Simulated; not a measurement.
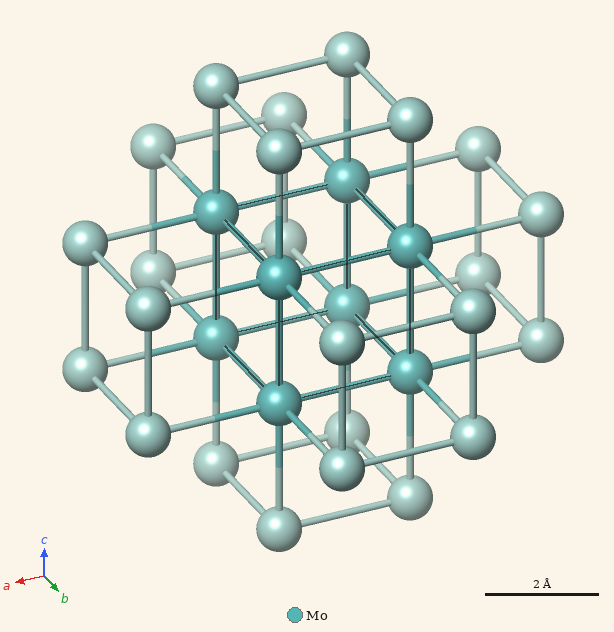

This ball-and-stick model is shown from a general direction. The edges of the conventional unit cell are marked. Atoms just outside the outline that bond to atoms inside are added, in fainter colours.

Pairs joined by sticks: Mo–Mo up to 2.88 Å (cut-off distances).

### How many atoms make up the cell?

1 (molybdenum), counting shared atoms by their share.

### Which of the Bravais lattices applies?

Primitive cubic.

### State the space group and its number.

Pm-3m (No. 221), with Mo on 1a.

### To which atoms is each Mo bonded?

Six Mo in an octahedral arrangement at about 2.6 Å.

### Describe the bonded network.

The bonds build a three-dimensional framework.

The cell started as a textbook structure type filled with this element (whether it is the usual form wasn't checked). The picture shows the end point of a geometry optimisation with DFT PBEsol, scalar-relativistic, plane waves, PAW.

The PBEsol cell relaxation behind this took 4 s (wall time) on one thread (processor not recorded). The program was a development build.
